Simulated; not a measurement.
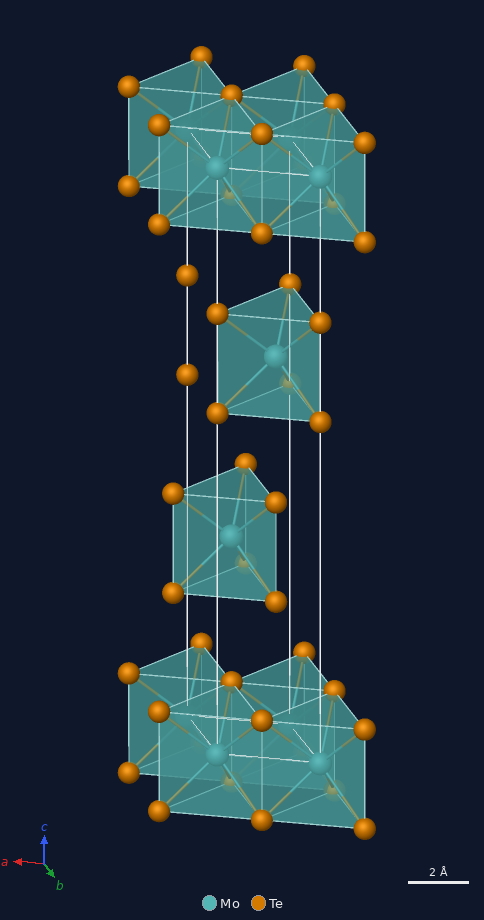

An orthographic polyhedral view of the structure, from a general direction. Thin lines show the drawn cell (a repeat of the simulation cell), with boundary atoms drawn in all their periodic places. A few atoms beyond the faces are included.

Te2Mo, a = 3.53 Å, b = 3.48 Å, c = 21.31 Å, α = 90.00°, β = 90.00°, γ = 119.50°.

Method used: DFT, r2SCAN, plane waves, PAW. It ran with plane-wave cutoff 500 eV, k-points about 0.26 Å⁻¹ apart, no spin polarisation.

What does the calculation say: metal or gapped?

Answer. A semiconductor at this level, with a gap of 0.96 eV, indirect; the smallest direct gap is 1.23 eV.

What is the pressure at this volume?

Answer. The computed pressure is 2.4 GPa (compressed: it would expand). The stress isn't hydrostatic: its largest component is 4.0 GPa in size.

Origin of the cell: a structure type filled with these elements by a generator (whether the compound takes this form wasn't checked). The cell was then strained or its atoms displaced on purpose. It was run through an electronic-structure code as a DFT input.

The r2SCAN single point behind this (3 atoms in its input) took 38 s of wall time on 2 threads (processor not recorded). The program was a development build.
